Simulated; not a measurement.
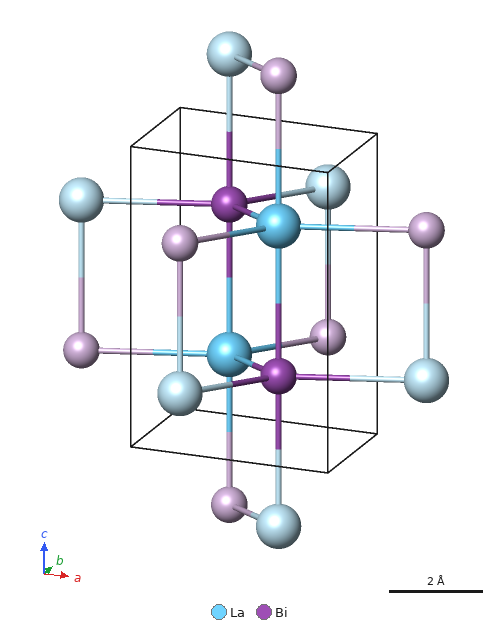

An orthographic ball-and-stick view of the structure, slightly off an axis. The frame is the conventional unit cell; atoms at its boundary are shown with their periodic copies. Neighbours across the faces are drawn wherever a bond reaches them, in fainter colours.

LaBi, space group P6_3/mmc (No. 194), a = 5.656 Å, b = 5.656 Å, c = 6.590 Å, α = 90.00°, β = 90.00°, γ = 120.00°. Starting structure: a structure type filled with these elements by a generator (whether the compound takes this form wasn't checked). Earlier steps of the study, as a rule a relaxation of our own, may have changed the cell and positions, so they can lie some per cent off the listed ones. It was run through an electronic-structure code as a DFT input.

This one geometry was computed with an electronic-structure code (DFT, plane waves, PAW) at three levels of theory: r2SCAN, PBEsol and PBE with spin-orbit coupling.

### How does the band gap change with the level of theory?

PBEsol: a metal; PBE with spin-orbit coupling: a metal; r2SCAN: a gap of 0.19 eV on the k-mesh.

### Collect the results in a table.

| level | cutoff (eV) | k-mesh of the run's cell | gap (eV) | pressure (GPa) |
| --- | --- | --- | --- | --- |
| r2SCAN | 500 | 8×8×4 | 0.19 | -0.2 |
| PBEsol | 420 | 8×8×4 | metal | -1.6 |
| PBE with spin-orbit coupling | 420 | 8×8×4 | metal | -0.1 |

Gaps are taken on the k-mesh, the band path or extra points of each run.

Wall time of the runs with 4 atoms in the input: PBEsol single point, 6.3 s; r2SCAN single point, 16 s; PBE single point with spin-orbit coupling, 62 s. They ran on 2 threads of Arm Neoverse V2. Launch command: `dft run input.yaml --threads 2 --pin off --max-ram 2662MiB --backend cpu --events-out ev --progress --plain --runs-dir out`. This isn't a like-for-like benchmark. The hosts were shared, so the times are rough. The program was a development build.
